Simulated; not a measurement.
## ZnSe: geometry relaxation

- system: ZnSe (Pm-3m, 2 atoms in the cell)
- method: DFT PBE, scalar-relativistic, plane waves, PAW, no spin polarisation

The structure was made by a generator, so it may or may not be a known phase.

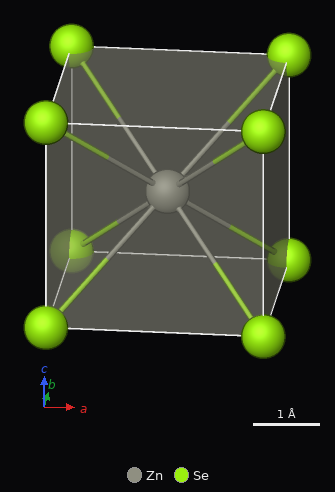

*The starting structure (polyhedral view of the cell of the calculation, seen at an oblique angle; polyhedra are completed across the faces of the cell). An atom can appear more than once, as a periodic image.*

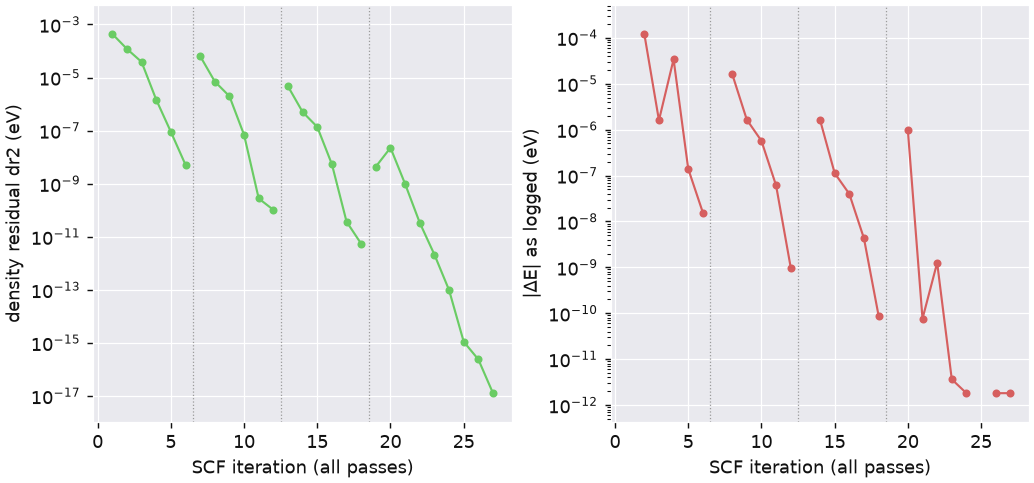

*Convergence of the self-consistent field: density residual dr2 and size of the energy change against the SCF iteration. The dotted lines part the SCF passes of the relaxation: geometry steps, rejected trials and re-solves on a re-selected basis.*

The passes take 6, 6, 6 and 9 iterations.

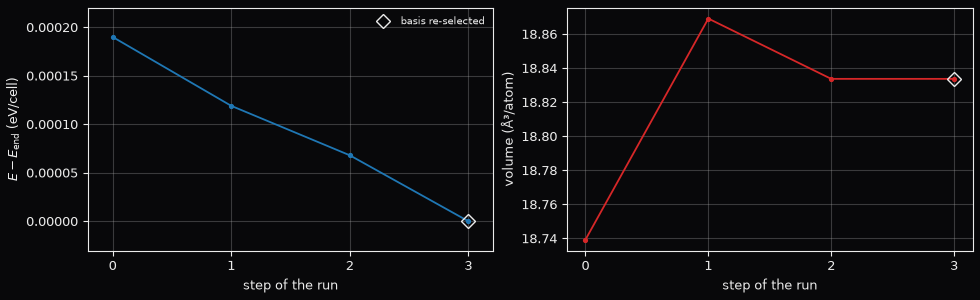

*Progress of the relaxation, step by step (the first geometry is step 0 here and step 1 in the log).*

The atoms keep their places relative to the cell (all moves are under 0.005 Å). The volume changes by +0.5 %, with a = b = c 3.347 → 3.352 Å (+0.2 %). Among the contacts that change: Zn1–Se2 2.898 → 2.903 Å. The space group stays Pm-3m (No. 221). The energy falls by 0.1 meV per cell of the calculation in 2 geometry steps. All forces vanish by symmetry, so only the cell relaxes. Pressure: 0.32 GPa at the start and 0.00 GPa at the end. A last SCF at the same geometry on a re-selected plane-wave basis shifts the energy by −0.1 meV per cell of the calculation. (Atoms are counted from 1 in the order of the input.)

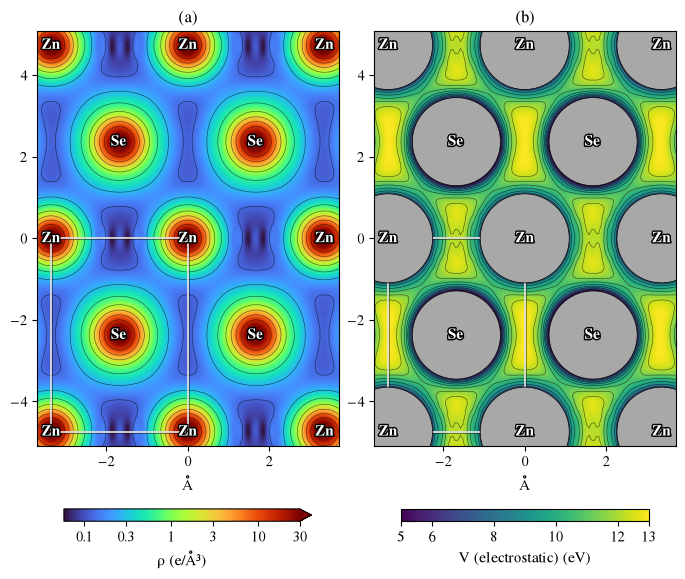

*(a) valence pseudo-density; (b) electrostatic potential (local pseudopotential plus Hartree) felt by an electron on the (110) plane of the conventional cell. Grey discs, where drawn, cover atomic cores.*

Atoms in the plane: Zn and Se. Zn–Se (2.90 Å): ρ at the midpoint is about 0.21 e/Å³. Away from the nuclei the density in this plane falls to 0.06 e/Å³ at its lowest. Outside the cores the potential energy rises away from the atoms and is highest about 1.7 Å from the nearest atoms; outside the discs it spans about 8 eV, and its zero is arbitrary. The plotted fields are those of the smooth pseudo-waves, so they aren't physical inside the PAW spheres.

The input that produced these results follows, with the program's output.

### The input
```yaml
crystal:
  lattice:
    - [3.3465257134, 0.0, 0.0]
    - [0.0, 3.3465257134, 0.0]
    - [0.0, 0.0, 3.3465257134]
  atoms:
    - { symbol: Zn, position: [0.5, 0.5, 0.5] }
    - { symbol: Se, position: [0.0, 0.0, 0.0] }
basis:
  ecutwfc: 420
kpoints:
  mp_grid: { grid: [16, 16, 16] }
hamiltonian:
  xc: pbe
scf:
  occupations: { method: gaussian, width: 0.1 }
output:
  forces: true
  stress: true
  eigenvalues: true
  write_density: true
  write_potential: true
  elf: true
  volumetric_format: npy
relax:
  adjacent_minimum: "off"
  f_tol: 0.01
  max_steps: 80
  cell: { stress_tol: 0.05 }
```

Launched with:
```bash
dft run input.yaml --threads 1 --pin off --max-ram 2560MiB --backend cpu --events-out ev --progress --plain --runs-dir out
```

### The program's output
```
Engine: dft, aarch64-unknown-linux-gnu
Pseudopotentials: kind: paw
Pseudopotential: Zn, paw, valence charge 12, recommended cutoff 420 eV (normal), Zn.paw
Pseudopotential: Se, paw, valence charge 16, recommended cutoff 420 eV (normal), Se.paw
Functional definition: PBE
  parameter kappa = 0.804
  parameter beta = 0.06672455060314922
  exchange = pbe_x(kappa = kappa, mu = beta*pi^2/3)
  correlation = pbe_c(beta = beta)
Crystal: 2 atoms, lattice volume = 37.479 Å³
Basis set: ecut = 420 eV, 739 PW (Γ), exchange–correlation on 48×48×48 points (8 copies of the dense FFT grid, shifted against one another)
Bands: 18, of which v1, the nominal top of the filled ones, is band 14 counted from 1 (13 counted from 0)
Symmetry: 48 space group operations
Space group: Pm-3m (ITA 221), of the structure as read, at distance tolerance 3.3e-5 Å
k-points: 165 of 4096
Non-local potential: Zn, projectors of the file, l = 0: 2, l = 1: 2, l = 2: 3, l = 3: 1
Non-local potential: Se, projectors of the file, l = 0: 2, l = 1: 2, l = 2: 3, l = 3: 1
PAW form: soft (Blöchl's): semilocal exchange-correlation on the pseudo side does not see the compensation charge
PAW one-centre angular grid: Zn, 590 points (default); XC on 64 Gauss nodes
PAW one-centre angular grid: Se, 590 points (default); XC on 64 Gauss nodes
Initial density: superposition of atomic densities (neutral atoms: chi_scale 0, normalization atom), corrected by the library's trained network
Initial wavefunctions: pseudopotential atomic-orbital guess
Functional: x = pbe(κ = 0.804, μ = 0.2195149727645171), c = pbe(β = 0.06672455060314922)
SCF iter   1: F=—  HF=-8787.845206 eV  |F-HF|=—  |Δ(HF+E_count)|=         —  Δρ=1.25e-3  dr2=4.42e-4  ethr=1.77e-3  ⟨swp⟩=5.2  Hψ=13994  notcnv=0
preconditioner: auto → none  [metal: Δε(μ)=0.016 eV  Ē_g=11.409 eV  σ=0.100 eV  W_gap=0.09  n_scr=6 (ndim 8)  ℏωp=25.7 eV  f_vac=0.000  D(μ)=1.58/eV (n_scr^D=18)  sad-step TF]
SCF iter   2: F=—  HF=-8787.845084 eV  |F-HF|=—  |Δ(HF+E_count)|=   1.22e-4  Δρ=8.08e-4  dr2=1.20e-4  ethr=1.58e-6  ⟨swp⟩=2.1  Hψ=5824  notcnv=0
SCF iter   3: F=—  HF=-8787.845086 eV  |F-HF|=—  |Δ(HF+E_count)|=   1.60e-6  Δρ=4.12e-4  dr2=3.88e-5  ethr=4.29e-7  ⟨swp⟩=2.0  Hψ=3845  notcnv=0
SCF iter   4: F=—  HF=-8787.845120 eV  |F-HF|=—  |Δ(HF+E_count)|=   3.41e-5  Δρ=5.68e-5  dr2=1.47e-6  ethr=1.39e-7  ⟨swp⟩=2.0  Hψ=4463  notcnv=0
iter 5 did not close the SCF: its close was put off for the readings that it lacked (scf_convergence_deferred on its scf_iter line)
SCF iter   5: F=-8787.845119 eV  HF=-8787.845119 eV  |F-HF|=5.13e-8  |Δ(HF+E_count)|=   1.40e-7  Δρ=1.58e-5  dr2=9.02e-8  ethr=5.26e-9  ⟨swp⟩=2.2  Hψ=4770  notcnv=0
SCF iter   6: F=-8787.845119 eV  HF=-8787.845119 eV  |F-HF|=1.23e-8  |Δ(HF+E_count)|=   1.56e-8  Δρ=4.40e-6  dr2=5.18e-9  ethr=3.22e-10  ⟨swp⟩=5.5  Hψ=18374  notcnv=0
SCF 1 converged in 6 iterations: F = -8787.845119 eV  dr2 = 5.18e-9
  greatest PAW one-centre occupation: 1.000 electrons in one spin orbital (limit 2), on the Se atom at site 1 (counted from 0), in its partial waves of l = 2
relax step   1: F+E_penalty+E_count = -8787.84511948 eV  Δ(F+E_penalty+E_count) = +0.000e0 eV  max|allowed force component| = 1.535e-29 eV/Å  Δτ_max = 0.0000 Å  P = +0.320 GPa  Ω = 37.479 Å³  (6 SCF iters, dr2 threshold 1.00e-7 eV, accepted)
Crystal: 2 atoms, lattice volume = 37.738 Å³
Initial density: handed on by an earlier stage of this run
Initial wavefunctions: those handed on with the density
iter 1 solved again at ethr=2.53e-7 eV; its pass at ethr=3.10e-3 eV (dr2=7.09e-5 eV) is discarded
SCF iter   1: F=—  HF=-8787.845209 eV  |F-HF|=—  |Δ(HF+E_count)|=         —  Δρ=2.93e-4  dr2=6.45e-5  ethr=2.53e-7  ⟨swp⟩=2.0  Hψ=16458  notcnv=0
preconditioner: auto → none  [metal: Δε(μ)=0.020 eV  Ē_g=11.359 eV  σ=0.100 eV  W_gap=0.11  n_scr=6 (ndim 8)  ℏωp=25.6 eV  f_vac=0.000  D(μ)=1.58/eV (n_scr^D=18)]
SCF iter   2: F=—  HF=-8787.845193 eV  |F-HF|=—  |Δ(HF+E_count)|=   1.64e-5  Δρ=1.63e-4  dr2=7.10e-6  ethr=2.30e-7  ⟨swp⟩=2.0  Hψ=4063  notcnv=0
SCF iter   3: F=—  HF=-8787.845191 eV  |F-HF|=—  |Δ(HF+E_count)|=   1.65e-6  Δρ=5.57e-5  dr2=1.98e-6  ethr=2.53e-8  ⟨swp⟩=2.0  Hψ=4042  notcnv=0
iter 4 did not close the SCF: its close was put off for the readings that it lacked (scf_convergence_deferred on its scf_iter line)
SCF iter   4: F=-8787.845190 eV  HF=-8787.845190 eV  |F-HF|=5.16e-8  |Δ(HF+E_count)|=   5.70e-7  Δρ=2.34e-5  dr2=6.94e-8  ethr=7.08e-9  ⟨swp⟩=2.0  Hψ=4291  notcnv=0
iter 5 did not close the SCF: its close was put off for the readings that it lacked (scf_convergence_deferred on its scf_iter line)
SCF iter   5: F=-8787.845190 eV  HF=-8787.845190 eV  |F-HF|=1.92e-9  |Δ(HF+E_count)|=   6.09e-8  Δρ=1.15e-6  dr2=2.78e-10  ethr=2.48e-10  ⟨swp⟩=2.0  Hψ=4156  notcnv=0
SCF iter   6: F=-8787.845190 eV  HF=-8787.845190 eV  |F-HF|=5.82e-11  |Δ(HF+E_count)|=  9.93e-10  Δρ=5.63e-7  dr2=1.04e-10  ethr=1.00e-12  ⟨swp⟩=4.5  Hψ=16025  notcnv=0
SCF 2 converged in 6 iterations: F = -8787.845190 eV  dr2 = 1.04e-10
relax step   2: F+E_penalty+E_count = -8787.84519049 eV  Δ(F+E_penalty+E_count) = -7.100e-5 eV  max|allowed force component| = 2.465e-30 eV/Å  Δτ_max = 0.0000 Å  P = -0.119 GPa  Ω = 37.738 Å³  energy of the carried Pulay correction = -8.951e-5 eV  (6 SCF iters, dr2 threshold 2.00e-7 eV, accepted)
Crystal: 2 atoms, lattice volume = 37.667 Å³
iter 1 solved again at ethr=1.85e-8 eV; its pass at ethr=3.10e-3 eV (dr2=5.17e-6 eV) is discarded
SCF iter   1: F=—  HF=-8787.845243 eV  |F-HF|=—  |Δ(HF+E_count)|=         —  Δρ=7.89e-5  dr2=4.65e-6  ethr=1.85e-8  ⟨swp⟩=2.0  Hψ=16446  notcnv=0
preconditioner: auto → none  [metal: Δε(μ)=0.020 eV  Ē_g=11.375 eV  σ=0.100 eV  W_gap=0.11  n_scr=6 (ndim 8)  ℏωp=25.7 eV  f_vac=0.000  D(μ)=1.58/eV (n_scr^D=18)]
SCF iter   2: F=—  HF=-8787.845242 eV  |F-HF|=—  |Δ(HF+E_count)|=   1.64e-6  Δρ=4.35e-5  dr2=5.03e-7  ethr=1.66e-8  ⟨swp⟩=2.0  Hψ=4036  notcnv=0
SCF iter   3: F=—  HF=-8787.845242 eV  |F-HF|=—  |Δ(HF+E_count)|=   1.13e-7  Δρ=1.48e-5  dr2=1.38e-7  ethr=1.80e-9  ⟨swp⟩=2.0  Hψ=4044  notcnv=0
iter 4 did not close the SCF: its close was put off for the readings that it lacked (scf_convergence_deferred on its scf_iter line)
SCF iter   4: F=-8787.845241 eV  HF=-8787.845241 eV  |F-HF|=3.61e-9  |Δ(HF+E_count)|=   3.99e-8  Δρ=6.51e-6  dr2=5.39e-9  ethr=4.95e-10  ⟨swp⟩=2.0  Hψ=4292  notcnv=0
iter 5 did not close the SCF: its close was put off for the readings that it lacked (scf_convergence_deferred on its scf_iter line)
SCF iter   5: F=-8787.845241 eV  HF=-8787.845241 eV  |F-HF|=1.80e-10  |Δ(HF+E_count)|=   4.30e-9  Δρ=4.19e-7  dr2=3.72e-11  ethr=1.92e-11  ⟨swp⟩=2.0  Hψ=4129  notcnv=0
SCF iter   6: F=-8787.845241 eV  HF=-8787.845241 eV  |F-HF|=3.64e-12  |Δ(HF+E_count)|=  8.91e-11  Δρ=1.60e-7  dr2=5.46e-12  ethr=1.00e-12  ⟨swp⟩=4.1  Hψ=14621  notcnv=0
SCF 3 converged in 6 iterations: F = -8787.845241 eV  dr2 = 5.46e-12
relax step   3: F+E_penalty+E_count = -8787.84524147 eV  Δ(F+E_penalty+E_count) = -5.098e-5 eV  max|allowed force component| = 6.952e-30 eV/Å  Δτ_max = 0.0000 Å  P = -0.001 GPa  Ω = 37.667 Å³  energy of the carried Pulay correction = -6.516e-5 eV  (6 SCF iters, accepted)
Initial wavefunctions: pseudopotential atomic-orbital guess (no wavefunctions were taken with the density)
iter 1 solved again at ethr=2.01e-7 eV; its pass at ethr=3.10e-3 eV (dr2=5.62e-5 eV) is discarded
SCF iter   1: F=—  HF=-8787.845310 eV  |F-HF|=—  |Δ(HF+E_count)|=         —  Δρ=6.51e-6  dr2=4.41e-9  ethr=2.01e-7  ⟨swp⟩=2.4  Hψ=20890  notcnv=0
eigensolver tolerance schedule: the retry pair's looser diagonalisation over-reported the residual by 12757.59 of it (diagonalisation noise at 4.77 of the residual, at the tolerance the schedule requests for it); recorded, not acted on — ethr = c·dr2/N_el stays at c = 1.0e-1
preconditioner: auto → none  [metal: Δε(μ)=0.020 eV  Ē_g=11.374 eV  σ=0.100 eV  W_gap=0.11  n_scr=6 (ndim 8)  ℏωp=25.7 eV  f_vac=0.000  D(μ)=1.58/eV (n_scr^D=18)]
SCF iter   2: F=—  HF=-8787.845309 eV  |F-HF|=—  |Δ(HF+E_count)|=   9.66e-7  Δρ=1.12e-5  dr2=2.27e-8  ethr=1.57e-11  ⟨swp⟩=3.0  Hψ=6497  notcnv=0
SCF iter   3: F=—  HF=-8787.845309 eV  |F-HF|=—  |Δ(HF+E_count)|=  7.64e-11  Δρ=1.80e-6  dr2=9.77e-10  ethr=1.57e-11  ⟨swp⟩=2.0  Hψ=4307  notcnv=0
SCF iter   4: F=—  HF=-8787.845309 eV  |F-HF|=—  |Δ(HF+E_count)|=   1.26e-9  Δρ=2.98e-7  dr2=3.38e-11  ethr=3.49e-12  ⟨swp⟩=2.0  Hψ=4299  notcnv=0
iter 5 did not close the SCF: its close was put off for the readings that it lacked (scf_convergence_deferred on its scf_iter line)
SCF iter   5: F=-8787.845309 eV  HF=-8787.845309 eV  |F-HF|=1.82e-12  |Δ(HF+E_count)|=  3.64e-12  Δρ=1.09e-7  dr2=2.14e-12  ethr=1.00e-12  ⟨swp⟩=1.0  Hψ=2970  notcnv=0
iter 6 did not close the SCF: its close was put off for the readings that it lacked (scf_convergence_deferred on its scf_iter line)
SCF iter   6: F=-8787.845309 eV  HF=-8787.845309 eV  |F-HF|=0.00e0  |Δ(HF+E_count)|=  1.82e-12  Δρ=2.28e-8  dr2=9.88e-14  ethr=1.00e-12  ⟨swp⟩=1.0  Hψ=2970  notcnv=0
iter 7 did not close the SCF: its close was put off for the readings that it lacked (scf_convergence_deferred on its scf_iter line)
SCF iter   7: F=-8787.845309 eV  HF=-8787.845309 eV  |F-HF|=0.00e0  |Δ(HF+E_count)|=    0.00e0  Δρ=2.25e-9  dr2=1.12e-15  ethr=1.00e-12  ⟨swp⟩=1.0  Hψ=2970  notcnv=0
iter 8 did not close the SCF: its close was put off for the readings that it lacked (scf_convergence_deferred on its scf_iter line)
SCF iter   8: F=-8787.845309 eV  HF=-8787.845309 eV  |F-HF|=1.82e-12  |Δ(HF+E_count)|=  1.82e-12  Δρ=1.05e-9  dr2=2.41e-16  ethr=1.00e-12  ⟨swp⟩=1.0  Hψ=2970  notcnv=0
SCF iter   9: F=-8787.845309 eV  HF=-8787.845309 eV  |F-HF|=0.00e0  |Δ(HF+E_count)|=  1.82e-12  Δρ=2.48e-10  dr2=1.29e-17  ethr=1.00e-12  ⟨swp⟩=2.1  Hψ=8343  notcnv=0
SCF 4 converged in 9 iterations: F = -8787.845309 eV  dr2 = 1.29e-17
relax step   4: F+E_penalty+E_count = -8787.84530904 eV  Δ(F+E_penalty+E_count) = -6.757e-5 eV  max|allowed force component| = 1.528e-30 eV/Å  Δτ_max = 0.0000 Å  P = -0.001 GPa  Ω = 37.667 Å³  stress off target by 1.42e-3 GPa  SCF on the basis re-selected at this cell (its energy is not comparable with the rows above)  (9 SCF iters)
basis re-selected at this cell: Δ(F+E_penalty+E_count) = -6.757e-5 eV, ΔP = -0.000 GPa vs the last step (what re-selecting the basis moved, of the pressure what is left beyond the Pulay correction that the steps carried, after the strain that the cell walked since its last selection, with what the two solves' SCF thresholds leave and, on support functions, any second-order correction that the steps lacked; it is no measure of the basis error at this ecutwfc). This SCF's stress stands 1.42e-3 GPa from its target on what of the cell is left free (relax.cell.stress_tol is 5.00e-2 GPa) and its largest allowed force component is 1.53e-30 eV/Å (relax.f_tol is 1.00e-2 eV/Å): within both
SCF converged after 9 iterations
Free energy (F): -8787.845309 eV
Harris-Foulkes:  -8787.845309 eV  (|F-HF|=0.00e0)
Internal energy: -8787.837397 eV  (E = F + TS)
E sigma→0 (E₀):  -8787.841353 eV
Entropy (-TS):   -0.007912 eV (-3.956 meV/atom)
Fermi energy:    10.093288 eV
--- Per-component energies (eV) ---
  E_band       = -307.606133
  E_kinetic    = 248.181580
  E_local      = -3706.562117  (includes V_loc(G=0)·N_el)
  E_nonlocal   = 20.869406
  E_hartree    = 1730.390277
  E_xc         = -240.089980
  E_vxc        = -148.420171  (∫ρ·V_xc dr)
  E_paw        = -3741.602361  (= ΣΔE_a)
  E_vpaw       = -182.454455  (= ΣTr[D̂ρ^β])
  E_aug_tail   = -0.000931  (compensation charges beyond the density's cutoff)
  E_ewald      = -3099.023272
  E_smearing   = -0.007912  (= −TS)
  E_closure    = 0.000000  (closes the sum)
  Σ components = -8787.845309   (vs F -8787.845309, Δ=0.00e0)
--- Forces (eV/Å), atoms counted from 1 ---
  atom   1  Zn     0.00000000     0.00000000    -0.00000000
  atom   2  Se     0.00000000     0.00000000     0.00000000
  max |Σ_I F_I| component: 3.25e-30 eV/Å
--- Stress (GPa, compression-positive) ---
       -0.001424      -0.000000       0.000000
       -0.000000      -0.001424       0.000000
        0.000000       0.000000      -0.001424
  P = ⅓ Tr σ = -0.0014 GPa (-0.014 kbar)
--- Band table (eV; the first three rows and the last of 165) ---
  k-point 0: bands = ["-37.6564", "-37.6564", "-37.6538", "-37.6538", "-37.6538", "-4.3322", "3.0528", "3.0528", "3.3345", "3.3345", "3.3345", "8.8218", "8.9604", "8.9604", "8.9604", "15.9583", "15.9583", "21.1220"]
  k-point 1: bands = ["-37.6564", "-37.6563", "-37.6538", "-37.6538", "-37.6538", "-4.2979", "3.0545", "3.0567", "3.3276", "3.3276", "3.3350", "7.9807", "9.0026", "9.0026", "9.6730", "15.9968", "16.1925", "20.8910"]
  k-point 2: bands = ["-37.6564", "-37.6560", "-37.6539", "-37.6539", "-37.6538", "-4.1972", "3.0592", "3.0653", "3.3081", "3.3081", "3.3363", "7.0127", "9.1259", "9.1259", "10.3053", "16.1116", "16.7848", "20.2881"]
  k-point 164: bands = ["-37.6553", "-37.6553", "-37.6553", "-37.6516", "-37.6516", "-1.4001", "2.7884", "2.7884", "2.7884", "3.4478", "3.4478", "7.4502", "7.4502", "7.4502", "11.1952", "11.2409", "11.2409", "11.2409"]
--- Relaxed structure (3 steps of the walk, 3 accepted, 1 SCFs on fresh bases) ---
  F+E_penalty+E_count = -8787.84530904 eV   max|allowed force component| = 1.528e-30 eV/Å   (the final SCF, on the basis selected at the relaxed cell)
  cell:  # Å, volume = 37.6674 Å³
    - [3.3521379601352685, -1.0432120532097527e-34, 1.6049416203226965e-35]
    - [-1.0432120532097527e-34, 3.3521379601352685, 1.2839532962581572e-34]
    - [1.6049416203226965e-35, 1.2839532962581572e-34, 3.3521379601352685]
  atoms:
    - { symbol: Zn, position: [0.5, 0.5, 0.5] }
    - { symbol: Se, position: [1.7984416053070112e-36, -4.524220537618385e-87, 7.493506688617918e-38] }
```

### Trajectory as extended XYZ (Å, eV, eV/Å), 4 frames, from step=1 to step=4
```
2
Lattice="3.3465 0.0000 0.0000 0.0000 3.3465 0.0000 0.0000 0.0000 3.3465" Properties=species:S:1:pos:R:3:forces:R:3 step=1 energy=-8787.84512 pressure_GPa=0.32
Zn    1.6733    1.6733    1.6733    0.0000   0.0000   0.0000
Se    0.0000    0.0000    0.0000    0.0000   0.0000   0.0000
2
Lattice="3.3542 0.0000 0.0000 0.0000 3.3542 0.0000 0.0000 0.0000 3.3542" Properties=species:S:1:pos:R:3:forces:R:3 step=2 energy=-8787.84519 pressure_GPa=-0.12
Zn    1.6771    1.6771    1.6771    0.0000   0.0000   0.0000
Se    0.0000    0.0000    0.0000    0.0000   0.0000   0.0000
2
Lattice="3.3521 0.0000 0.0000 0.0000 3.3521 0.0000 0.0000 0.0000 3.3521" Properties=species:S:1:pos:R:3:forces:R:3 step=3 energy=-8787.84524 pressure_GPa=-0.00
Zn    1.6761    1.6761    1.6761    0.0000   0.0000   0.0000
Se    0.0000    0.0000    0.0000    0.0000   0.0000   0.0000
2
Lattice="3.3521 0.0000 0.0000 0.0000 3.3521 0.0000 0.0000 0.0000 3.3521" Properties=species:S:1:pos:R:3:forces:R:3 step=4 energy=-8787.84531 pressure_GPa=-0.00
Zn    1.6761    1.6761    1.6761    0.0000   0.0000   0.0000
Se    0.0000    0.0000    0.0000    0.0000   0.0000   0.0000
```

### Summary

| quantity | value |
| --- | --- |
| outcome | converged |
| space group (tolerance 0.01 Å) | Pm-3m (221) |
| electrons treated | 28 |
| free energy | −8787.8453 eV |
| Fermi energy | 10.093 eV |
| gap on the k-point mesh | none (metallic) |
| pressure | 0.00 GPa |
| final volume | 37.67 Å³ |
| largest force (length of the vector) at the end | under 0.001 eV/Å |
| final cell | a = 3.352 Å, b = 3.352 Å, c = 3.352 Å, α = 90.00°, β = 90.00°, γ = 90.00° |
| hardware | 1 thread of Arm Neoverse V1, 24 GiB of memory available, shared host |
| wall time | 27 s |
| peak memory | 0.4 GiB |
